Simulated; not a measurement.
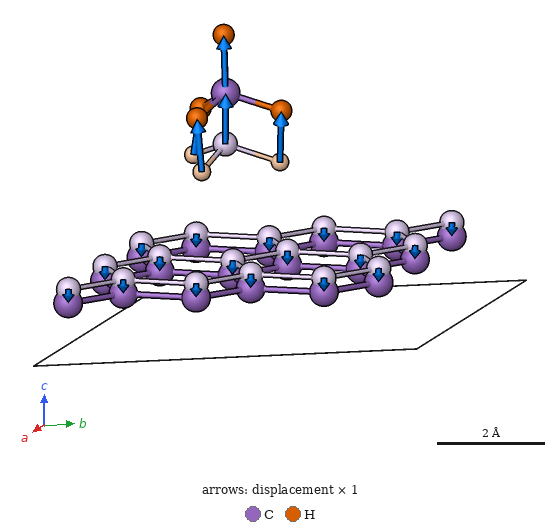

This is a relaxation of a slab of composition H4C19. The starting structure is drawn faded, the final one solid; blue arrows show the displacements, at their true length.

The picture is a ball-and-stick view of the cell of the calculation, outlined in the plane, without the vacuum (origin shifted), seen slightly off an axis.

It is CH4 on graphene monolayer, set down by a guess. The run was meant to prepare an end point of a later path (molecule hop) calculation, from a guessed geometry; whether the relaxed structure still is that end point isn't judged here.

Level of theory: DFT PBE-D3(BJ), scalar-relativistic, plane waves, PAW. Set-up: plane-wave cutoff 420 eV; k-point mesh 2 × 2 × 1; occupations fermi dirac; smearing width 0.05 eV; no spin polarisation; atoms relaxed in a fixed cell; force threshold 0.03 eV/Å; at most 60 steps.

**What happened in the run?**

Over 9 accepted moves (11 points after the start) the energy falls by 2.330 eV per cell of the calculation. The largest force component goes from 3.5 to 0.02 eV/Å. The line search rejected the trial step at point 7 of the run, counted from 0. 1 step only repeated the SCF at the same geometry. The largest moves relative to the structure's centre, 1.03 Å, are those of H atoms. Largest moves by element: H 1.03 Å, C 0.98 Å. The cell doesn't change. Some distances before and after: C–C 1.424 → 1.431 Å.

Limits of the set-up: the periodic images lie only 7.4 Å apart, so the values are limited by the cell's size.

The PBE-D3(BJ) relaxation behind this (23 atoms in its input) took 2.8 min (wall time) on one thread (processor not recorded). The command was `dft run input.yaml --threads 1 --pin off --max-ram 3072MiB --backend cpu --events-out ev --progress --plain --runs-dir out`. The program was a development build.
